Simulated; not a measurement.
## Run report: Si$_{16}$H (charge +1), nudged elastic band (part 3 of 3)

Si$_{16}$H (defect cell, 17 atoms in the cell, total charge +1); DFT PBE, scalar-relativistic, plane waves, PAW, no spin polarisation; cutoff 420 eV, 2×2×2 k-mesh, Fermi–Dirac smearing of 0.05 eV. It belongs to a series of runs on one base structure; here: band between the two ends.

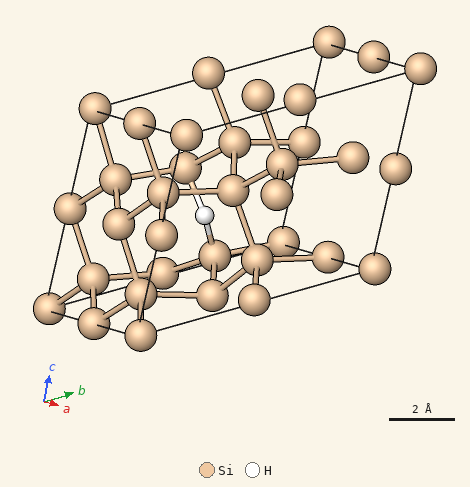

Fig. 1: The input geometry (ball-and-stick view of the cell of the calculation, seen slightly off an axis).

### Output, continued
```
  k-point 7: bands = ["-5.2529", "-4.8214", "-3.4899", "-2.9886", "-2.9874", "-2.9138", "-2.9093", "-2.8829", "-0.9472", "-0.1534", "-0.0751", "-0.0712", "-0.0420", "-0.0050", "1.9451", "2.3556", "2.5016", "2.7493", "2.7594", "2.7634", "2.8230", "2.8312", "3.5307", "4.0576", "4.1030", "4.1098", "4.1432", "4.1677", "5.3222", "5.5472", "5.5478", "5.5778", "6.5620", "7.6229", "7.8063", "7.8461", "7.8917", "7.9362", "8.2905", "8.3670", "9.3345", "9.6491", "9.8634", "9.8805", "10.4015", "10.6301", "10.7383", "10.7450", "10.7974"]
this run last wrote the band of iteration 7 to [file]
--- NEB band (7 images, 7 band iterations, 475 SCF iterations) ---
  forward barrier  = 0.354301 eV
  backward barrier = 0.353919 eV
  lagrangian_above_aufbau_ev (what the smearing adds, to first order; not taken off the barriers): saddle image -0.014155 eV, end points -0.005410 and -0.005243 eV
  climbing image's point = of a kind that is not told: the force calls were inconclusive, a negative curvature could not be distinguished from the path's own, the only one lies far off the path, or fixed occupations may fill a level only in part (lowest curvatures found: -3.22 and 0.50 eV/Å²)
  energies are F+E_penalty+E_count in eV, relative to image 0
  image     s (Å)  Δ vs image 0  max|band force component| (eV/Å)
      0    0.0000      0.000000                                 —
      1    0.3180      0.019658                          1.227e-2
      2    0.6360      0.199698                          1.186e-2
  *   3    0.9539      0.354301                          6.570e-3
      4    1.3723      0.119568                          1.362e-2
      5    1.7907      0.000179                          1.612e-2
      6    2.2092      0.000382                                 —
  climbing-image geometry (image 3):
  cell:  # Å, volume = 320.2060 Å³
    - [0.0, 5.43, 5.43]
    - [5.43, 0.0, 5.43]
    - [5.43, 5.43, 0.0]
  atoms:
    - { symbol: Si, position: [0.00527563637735669, 0.01042359711468021, 0.005102906149656394] }
    - { symbol: Si, position: [0.13530974018347716, 0.12195108604956492, 0.1352089256199626] }
    - { symbol: Si, position: [0.0016836050147199155, 0.0021965790977984036, 0.5086084066934015] }
    - { symbol: Si, position: [0.1260443093505375, 0.1298231001948102, 0.6296269203569771] }
    - { symbol: Si, position: [0.0052995463215669, 0.49362058585476254, 0.005137739891834275] }
    - { symbol: Si, position: [0.1219884570385264, 0.6352039785852301, 0.12210039895902458] }
    - { symbol: Si, position: [-0.008901918844876816, 0.5037013911461674, 0.516236573484188] }
    - { symbol: Si, position: [0.12605867388470027, 0.6291938154526558, 0.6296774883716512] }
    - { symbol: Si, position: [0.5087341460288464, 0.002228611075144993, 0.0015167813499245564] }
    - { symbol: Si, position: [0.6297975795540762, 0.12979125914513484, 0.12593528499436146] }
    - { symbol: Si, position: [0.500075583264006, 0.012455200334559713, 0.49997871679012995] }
    - { symbol: Si, position: [0.6284261337857395, 0.12905823372195602, 0.6282509143613475] }
    - { symbol: Si, position: [0.5163738705126747, 0.5036907586128848, -0.008994004523713128] }
    - { symbol: Si, position: [0.6298346123287453, 0.6291834702259043, 0.1259620072767249] }
    - { symbol: Si, position: [0.5000961559019077, 0.50228326273861, 0.500014163521115] }
    - { symbol: Si, position: [0.6183465685541604, 0.6391332674320477, 0.6182398870610356] }
    - { symbol: H, position: [0.2678288957438362, 0.48957178821808905, 0.26732608464237945] }
```

### The last band as extended XYZ (Å, eV, eV/Å)
```
17
Lattice="0.0000 5.4300 5.4300 5.4300 0.0000 5.4300 5.4300 5.4300 0.0000" Properties=species:S:1:pos:R:3:forces:R:3 image=0 energy=-10192.64857
Si    0.0977    0.0029    0.0998    0.0022  -0.0017   0.0015
Si    1.4038    1.4315    1.4175   -0.0022   0.0016   0.0004
Si    2.7769    2.7388    0.0498    0.0007   0.0008   0.0007
Si    4.0918    4.1197    1.4073    0.0022   0.0005   0.0004
Si    2.8092    0.0717    2.7013    0.0020   0.0015  -0.0040
Si    3.9387    1.2251    4.3633   -0.0013   0.0010   0.0012
Si    5.6428    2.9277    2.6609    0.0018   0.0002  -0.0035
Si    6.9375    4.1848    4.1423   -0.0023  -0.0039   0.0005
Si    0.0380    2.7177    2.8091    0.0009  -0.0012  -0.0023
Si    1.3998    4.0345    4.1770   -0.0008   0.0001  -0.0001
Si    2.7727    5.3983    2.8633   -0.0029  -0.0002  -0.0003
Si    4.1265    6.7938    4.1583   -0.0019   0.0004  -0.0016
Si    2.6383    2.6871    5.6445   -0.0019  -0.0005   0.0038
Si    4.1261    4.0419    6.8580   -0.0005  -0.0011  -0.0010
Si    5.4511    5.4052    5.4914    0.0022   0.0011   0.0026
Si    6.7633    6.6735    6.9596    0.0032   0.0027  -0.0013
H     4.7053    2.5601    3.9110   -0.0014  -0.0013   0.0028
17
Lattice="0.0000 5.4300 5.4300 5.4300 0.0000 5.4300 5.4300 5.4300 0.0000" Properties=species:S:1:pos:R:3:forces:R:3 image=1 energy=-10192.62891
Si    0.1275    0.0457    0.0699    0.0033   0.0133  -0.0184
Si    1.4186    1.4478    1.4246    0.0019  -0.0038  -0.0006
Si    2.7968    2.7403    0.0481   -0.0029   0.0019   0.0029
Si    4.1226    4.1428    1.3710   -0.0086   0.0363  -0.0224
Si    2.7788    0.0495    2.7138    0.0155   0.0076   0.0014
Si    3.9461    1.2474    4.3297   -0.0630  -0.0074   0.0649
Si    5.5943    2.8968    2.6832    0.0456   0.0794  -0.0372
Si    6.9093    4.1469    4.1509    0.0144   0.0296   0.0065
Si    0.0432    2.7369    2.8037   -0.0003  -0.0072  -0.0007
Si    1.4178    4.0516    4.1610   -0.0036  -0.0115   0.0061
Si    2.7920    5.4050    2.8330   -0.0132  -0.0009   0.0120
Si    4.1350    6.7984    4.1426   -0.0040   0.0005   0.0028
Si    2.6372    2.6950    5.6395   -0.0412  -0.0109   0.0425
Si    4.1174    4.0515    6.8574   -0.0074  -0.0104   0.0025
Si    5.4462    5.4054    5.4845   -0.0114  -0.0013   0.0124
Si    6.7578    6.6739    6.9503   -0.0389  -0.0004   0.0365
H     4.4532    2.7009    3.8313    0.1139  -0.1147  -0.1112
17
Lattice="0.0000 5.4300 5.4300 5.4300 0.0000 5.4300 5.4300 5.4300 0.0000" Properties=species:S:1:pos:R:3:forces:R:3 image=2 energy=-10192.44887
Si    0.1148    0.0475    0.0775    0.0500   0.0084  -0.0545
Si    1.4055    1.4606    1.4143   -0.0140   0.0076   0.0089
Si    2.7867    2.7496    0.0338    0.0005  -0.0217   0.0053
Si    4.1222    4.1171    1.3811   -0.0375   0.0753  -0.0592
Si    2.7424    0.0471    2.7040    0.0534   0.0130  -0.0478
Si    4.0142    1.2817    4.2345   -0.2825  -0.0831   0.2927
Si    5.5399    2.8148    2.7117   -0.0257   0.1812   0.0210
Si    6.8704    4.1180    4.1287    0.0571   0.0682   0.0367
Si    0.0318    2.7588    2.7891   -0.0005   0.0059   0.0057
Si    1.4086    4.0794    4.1413    0.0144  -0.0269   0.0101
Si    2.7924    5.4189    2.8027   -0.0076  -0.0029   0.0201
Si    4.1260    6.8110    4.1259   -0.0013   0.0025  -0.0044
Si    2.6690    2.7221    5.5827   -0.0826  -0.0543   0.0747
Si    4.1104    4.0797    6.8423   -0.0088  -0.0323  -0.0156
Si    5.4492    5.4189    5.4591   -0.0213   0.0023   0.0075
Si    6.7944    6.6923    6.8871   -0.1170  -0.0160   0.1214
H     4.2904    2.8397    3.9591    0.4236  -0.1274  -0.4226
17
Lattice="0.0000 5.4300 5.4300 5.4300 0.0000 5.4300 5.4300 5.4300 0.0000" Properties=species:S:1:pos:R:3:forces:R:3 image=3 energy=-10192.29427
Si    0.0843    0.0564    0.0852    0.0023   0.0011   0.0035
Si    1.3964    1.4689    1.3969   -0.0002  -0.0066   0.0024
Si    2.7737    2.7709    0.0211   -0.0007   0.0022   0.0004
Si    4.1238    4.1033    1.3894    0.0017   0.0024  -0.0017
Si    2.7083    0.0567    2.7091   -0.0010   0.0009   0.0000
Si    4.1122    1.3254    4.1116    0.0008   0.0061  -0.0025
Si    5.5383    2.7548    2.6868   -0.0010  -0.0058   0.0011
Si    6.8357    4.1036    4.1010   -0.0001   0.0014  -0.0019
Si    0.0203    2.7707    2.7745    0.0013   0.0047  -0.0019
Si    1.3886    4.1036    4.1246   -0.0025  -0.0003  -0.0002
Si    2.7825    5.4303    2.7830   -0.0007  -0.0010   0.0013
Si    4.1122    6.8238    4.1131    0.0008  -0.0033  -0.0010
Si    2.6862    2.7551    5.5390    0.0023  -0.0016  -0.0026
Si    4.1004    4.1040    6.8365    0.0001  -0.0010   0.0009
Si    5.4425    5.4306    5.4429   -0.0019  -0.0014   0.0005
Si    6.8275    6.7147    6.8281    0.0008   0.0002  -0.0023
H     4.1100    2.9059    4.1127   -0.0020   0.0022   0.0040
17
Lattice="0.0000 5.4300 5.4300 5.4300 0.0000 5.4300 5.4300 5.4300 0.0000" Properties=species:S:1:pos:R:3:forces:R:3 image=4 energy=-10192.52900
Si    0.0435    0.0773    0.0913   -0.0500   0.0114   0.0299
Si    1.3871    1.4863    1.3803    0.0072   0.0165  -0.0062
Si    2.7623    2.7829    0.0062    0.0077  -0.0052  -0.0069
Si    4.1163    4.1007    1.3824    0.0015  -0.0269   0.0142
Si    2.6757    0.0775    2.7244   -0.0274   0.0121   0.0503
Si    4.2392    1.2993    3.9583    0.2383  -0.0522  -0.2385
Si    5.5711    2.7439    2.6276    0.0756  -0.0466  -0.0768
Si    6.8160    4.1007    4.0825   -0.0143  -0.0274  -0.0019
Si    0.0078    2.7756    2.7607   -0.0026  -0.0195   0.0030
Si    1.3449    4.1558    4.0934   -0.0473   0.0659  -0.0332
Si    2.7805    5.4437    2.7632    0.0250   0.0058  -0.0102
Si    4.0991    6.8370    4.0999   -0.0013  -0.0025  -0.0001
Si    2.6751    2.8714    5.5240   -0.0016   0.1702   0.0001
Si    4.1051    4.1564    6.8542    0.0333   0.0639   0.0461
Si    5.4359    5.4440    5.4187    0.0096   0.0061  -0.0249
Si    6.8772    6.7156    6.7521    0.1086  -0.0201  -0.1090
H     3.8805    2.8317    4.3167   -0.3625  -0.1515   0.3639
17
Lattice="0.0000 5.4300 5.4300 5.4300 0.0000 5.4300 5.4300 5.4300 0.0000" Properties=species:S:1:pos:R:3:forces:R:3 image=5 energy=-10192.64839
Si    0.0245    0.0806    0.0476    0.0064  -0.0001   0.0012
Si    1.3571    1.4990    1.3483    0.0002   0.0034   0.0019
Si    2.7466    2.7812   -0.0234   -0.0025  -0.0034   0.0004
Si    4.1120    4.0962    1.3431   -0.0040  -0.0025  -0.0038
Si    2.6427    0.1284    2.7418    0.0014  -0.0005  -0.0046
Si    4.2960    1.2914    3.8752   -0.0031   0.0062  -0.0003
Si    5.5861    2.7451    2.5716   -0.0032   0.0095   0.0062
Si    6.7967    4.1020    4.0598    0.0038   0.0009   0.0034
Si   -0.0117    2.8048    2.7223    0.0022  -0.0046  -0.0031
Si    1.3312    4.1963    4.0413   -0.0019  -0.0050   0.0003
Si    2.7951    5.4594    2.7145    0.0057   0.0001   0.0032
Si    4.0938    6.8552    4.0646    0.0007   0.0069   0.0027
Si    2.5964    2.9930    5.5772   -0.0052   0.0057  -0.0008
Si    4.0842    4.2411    6.8698   -0.0004   0.0025   0.0066
Si    5.4305    5.4657    5.3850   -0.0021  -0.0023  -0.0057
Si    6.9010    6.7328    6.6951   -0.0037  -0.0003   0.0012
H     3.8093    2.6491    4.5826    0.0059  -0.0164  -0.0089
17
Lattice="0.0000 5.4300 5.4300 5.4300 0.0000 5.4300 5.4300 5.4300 0.0000" Properties=species:S:1:pos:R:3:forces:R:3 image=6 energy=-10192.64819
Si    0.0606    0.0399   -0.0299   -0.0032   0.0024  -0.0201
Si    1.3248    1.5056    1.2942   -0.0037  -0.0171  -0.0022
Si    2.7201    2.8012   -0.0582    0.0005   0.0016   0.0025
Si    4.0970    4.1259    1.2850    0.0099   0.0057   0.0089
Si    2.5974    0.1787    2.7424    0.0140   0.0141   0.0149
Si    4.2872    1.3055    3.8641   -0.0084   0.0071   0.0007
Si    5.5338    2.7949    2.5700   -0.0096  -0.0164   0.0069
Si    6.7607    4.1395    4.0544   -0.0023  -0.0040  -0.0193
Si   -0.0427    2.8190    2.6628   -0.0036   0.0184   0.0027
Si    1.3705    4.1636    3.9581    0.0043  -0.0008   0.0093
Si    2.7917    5.4946    2.6581   -0.0169  -0.0024  -0.0019
Si    4.0735    6.8833    4.0292    0.0044  -0.0029  -0.0017
Si    2.5771    3.0024    5.5622    0.0173   0.0085   0.0095
Si    4.0356    4.2931    6.8639    0.0012  -0.0164  -0.0183
Si    5.3937    5.5032    5.3754   -0.0076   0.0073   0.0258
Si    6.8462    6.7792    6.6982    0.0057   0.0089  -0.0048
H     3.9389    2.5131    4.8671   -0.0019  -0.0141  -0.0132
```

This output came from the following input.

### Input file
```yaml
crystal:
  lattice:
    - [0.0, 5.43, 5.43]
    - [5.43, 0.0, 5.43]
    - [5.43, 5.43, 0.0]
  atoms:
    - { symbol: Si, position: [0.00045418, 0.01791593, 8.16e-05] }
    - { symbol: Si, position: [0.13308042, 0.12796907, 0.13055037] }
    - { symbol: Si, position: [0.00107301, 0.00809661, 0.50330939] }
    - { symbol: Si, position: [0.13215533, 0.12701804, 0.62653983] }
    - { symbol: Si, position: [-0.00333015, 0.50080905, 0.01654372] }
    - { symbol: Si, position: [0.15190345, 0.65164796, 0.07371886] }
    - { symbol: Si, position: [-0.00499029, 0.49501833, 0.54416986] }
    - { symbol: Si, position: [0.12795655, 0.63490196, 0.64271784] }
    - { symbol: Si, position: [0.50541856, 0.01190847, -0.00491475] }
    - { symbol: Si, position: [0.62722619, 0.14201835, 0.11576945] }
    - { symbol: Si, position: [0.50541935, 0.02189219, 0.48873941] }
    - { symbol: Si, position: [0.62850266, 0.1372904, 0.62265758] }
    - { symbol: Si, position: [0.52425094, 0.51524935, -0.02938218] }
    - { symbol: Si, position: [0.6237369, 0.63924494, 0.12062864] }
    - { symbol: Si, position: [0.50142409, 0.50987684, 0.49400327] }
    - { symbol: Si, position: [0.63257724, 0.64912384, 0.59641942] }
    - { symbol: H, position: [0.16259494, 0.55765385, 0.3088849] }
total_charge: 1
basis:
  ecutwfc: 420.0
kpoints:
  mp_grid: { grid: [2, 2, 2] }
hamiltonian:
  xc: pbe
scf:
  occupations: { method: fermi_dirac, width: 0.05 }
  lower_state_search: "off"
neb:
  images: 5
  f_tol: 0.03
  initial_path: linear
  max_iterations: 33
  final_atoms:
    - { symbol: Si, position: [-0.00466689, -0.00084367, 0.01201112] }
    - { symbol: Si, position: [0.13582157, 0.10252431, 0.14144596] }
    - { symbol: Si, position: [0.00210405, -0.01283035, 0.51377257] }
    - { symbol: Si, position: [0.12098027, 0.1156635, 0.63884591] }
    - { symbol: Si, position: [0.02981065, 0.47524026, 0.00310077] }
    - { symbol: Si, position: [0.08125435, 0.63036832, 0.15917612] }
    - { symbol: Si, position: [-0.01554528, 0.48884901, 0.5302599] }
    - { symbol: Si, position: [0.13196658, 0.61469312, 0.63036535] }
    - { symbol: Si, position: [0.50870443, -0.01831501, 0.01045601] }
    - { symbol: Si, position: [0.62164973, 0.1072738, 0.14511853] }
    - { symbol: Si, position: [0.4936417, -0.00412498, 0.51824821] }
    - { symbol: Si, position: [0.62974337, 0.11228036, 0.63790782] }
    - { symbol: Si, position: [0.55133035, 0.47301094, 0.00159845] }
    - { symbol: Si, position: [0.65575162, 0.60832077, 0.13487769] }
    - { symbol: Si, position: [0.50505996, 0.48488407, 0.50842308] }
    - { symbol: Si, position: [0.61060275, 0.6229441, 0.63787288] }
    - { symbol: H, position: [0.31688061, 0.57944624, 0.14594081] }
  order_check: true
```

Launch command:
```bash
dft run input.yaml --threads 1 --pin off --max-ram 3072MiB --backend cpu --events-out ev --progress --plain --runs-dir out
```

### Key numbers

```csv
quantity,value
outcome,converged
"highest image above the start",0.354 eV
"highest image above the end",0.354 eV
electrons treated,64
hardware,"1 thread of Arm Neoverse V2, 24 GiB of memory available, shared host"
wall time,6.1 min
peak memory,0.83 GiB
```

### Remarks

The k-point mesh may be coarse for a cell of this size, so the results may not be converged.
